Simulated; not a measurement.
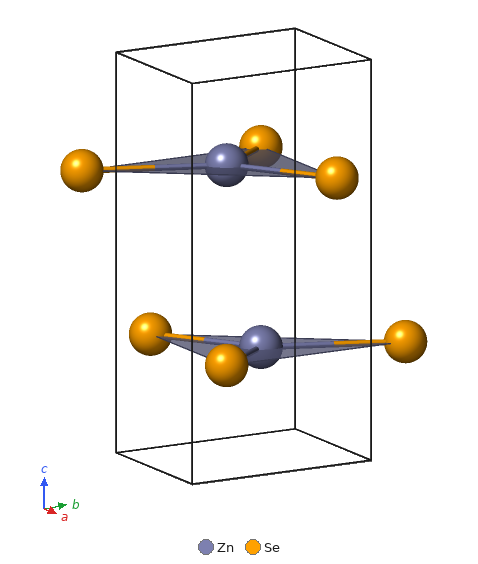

Drawn in the polyhedral manner and seen slightly off an axis. The frame is the conventional unit cell; atoms at its boundary are shown with their periodic copies. Some neighbours outside the box are added.

ZnSe, space group P6_3/mmc (No. 194), a = 4.151 Å, b = 4.151 Å, c = 6.401 Å, α = 90.00°, β = 90.00°, γ = 120.00°. Provenance: a structure type filled with these elements by a generator (whether the compound takes this form wasn't checked). The cell was then strained or its atoms displaced on purpose. The program was used for an electronic-structure calculation on it.

This one geometry was computed with an electronic-structure code (DFT, plane waves, PAW) at three levels of theory: r2SCAN, PBE and HSE06. It was relaxed with r2SCAN and then strained.

Which level gives the highest pressure at this volume, and what does that say about its equilibrium volume?

Highest: PBE (1.0 GPa), which points to the largest equilibrium volume. Lowest, with the smallest volume: r2SCAN (-1.0 GPa). Levels within 0.5 GPa of each other can't be told apart.

How does the band gap change with the level of theory?

PBE: a gap of 0.57 eV, direct; r2SCAN: a gap of 1.09 eV, direct; HSE06: a gap of 1.65 eV, direct.

Collect the results in a table.

| level | cutoff (eV) | k-mesh of the run's cell | gap (eV) | pressure (GPa) |
| --- | --- | --- | --- | --- |
| r2SCAN | 500 | 12×12×4 | 1.09 | -1.0 |
| PBE | 420 | 12×12×4 | 0.57 | 1.0 |
| HSE06 | 420 | 6×6×4 | 1.65 | 0.0 |

Gaps are taken on the k-mesh, the band path or extra points of each run.

Wall-clock times with 4 atoms in the input: PBE single point, 3.5 s; r2SCAN single point, 7.8 s; HSE06 single point, 1.7 min. They ran on 4 threads (processor not recorded). This isn't a like-for-like benchmark. The program was a development build.
